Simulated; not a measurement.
System: LaH₂, space group Fm-3m (No. 225) (cell built by us, not taken from a database).

Starting cell:
```
CELL_PARAMETERS angstrom
-1.97816 1.97816 2.79683
1.97816 -1.97816 2.79683
1.97816 1.97816 -2.79683
ATOMIC_POSITIONS crystal
La 0.00000 0.00000 0.00000
H 0.75000 0.25000 0.50000
H 0.25000 0.75000 0.50000
```

One of the inputs:
```
crystal:
  lattice:
    - [-1.9781620485, 1.9781620485, 2.7968257767]
    - [1.9781620485, -1.9781620485, 2.7968257767]
    - [1.9781620485, 1.9781620485, -2.7968257767]
  atoms:
    - { symbol: La, position: [0.0, 0.0, 0.0] }
    - { symbol: H, position: [0.75, 0.25, 0.5] }
    - { symbol: H, position: [0.25, 0.75, 0.5] }
basis:
  ecutwfc: 420
  ecutrho_ratio: 4
kpoints:
  mp_grid: { grid: [10, 10, 10] }
  band_path:
    path:
      - [[0.0, 0.0, 0.0], [0.0, 0.0, 0.5], [0.25, 0.25, 0.25], [0.0, 0.5, 0.0], [0.0, 0.0, 0.0], [0.5, 0.5, -0.5], [0.37506417, 0.62493583, -0.37506417]]
      - [[-0.37506417, 0.37506417, 0.37506417], [0.0, 0.0, 0.0]]
      - [[0.0, 0.0, 0.5], [-0.25012834, 0.25012834, 0.5]]
      - [[0.5, 0.5, -0.25012834], [0.5, 0.5, -0.5]]
    npoints: 14
hamiltonian:
  xc: pbesol
scf:
  occupations: { method: gaussian, width: 0.05 }
  n_extra_bands: 13
output:
  forces: true
  stress: true
  eigenvalues: true
  populations: true
  hubbard: { sites: [{ species: La, l: f }] }
  dos: { projected: true, de: 0.02, nscf_kmesh: { grid: [15, 15, 15] } }
  bader: false
```

Calculation: plane-wave density functional theory, PAW datasets, Gaussian smearing 0.05 eV: equation of state, the given cell scaled in volume with shape and atoms relaxed at each volume; third-order Birch-Murnaghan fit. Level: PBEsol, no spin polarisation.

```tsv
setting	value
PAW set	soft_2
wave cutoff	420 eV
k mesh	10×10×10
```

V(given) is 14.59 Å³/atom.

Predict the energy above the given cell and pressure against V/V(given). The V/V(given) takes the values 0.96, 0.98, 1.00, 1.02, 1.04.

A third-order Birch–Murnaghan fit gives V0 = 14.59 Å³/atom, B0 = 66.8 GPa and B′ = 3.6. The energy above the given cell is 5.20 meV/atom at V/V(given) 0.96 and 4.56 meV/atom at 1.04; the lowest computed point is at V/V(given) 1.00 (0.00 meV/atom). The pressure falls from 2.933 GPa at V/V(given) 0.96 to −2.431 GPa at 1.04, and changes sign near 1.00. The solid is metallic at every point.

| V/V(given) | energy above the given cell (meV/atom) | pressure (GPa) |
| --- | --- | --- |
| 0.96 | 5.20 | 2.933 |
| 0.98 | 1.26 | 1.401 |
| 1.00 | 0.00 | 0.004 |
| 1.02 | 1.17 | −1.270 |
| 1.04 | 4.56 | −2.431 |

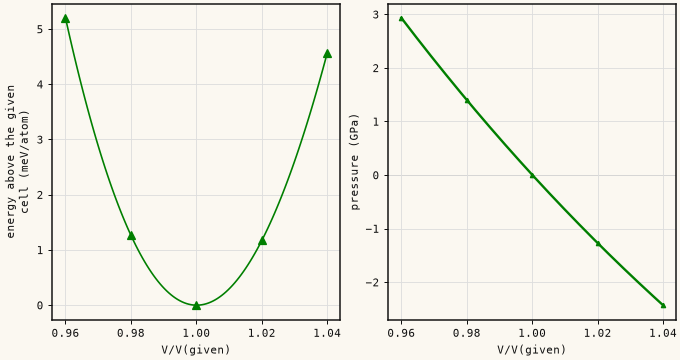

Wall-clock times with 3 atoms in the input, where recorded: PBEsol fixed-volume relaxation (4 runs), 3.2 to 3.7 s each; PBEsol single point, 5.9 s. They ran on 4 threads (processor not recorded). The times give a sense of scale, and aren't a controlled comparison. The program was a development build.
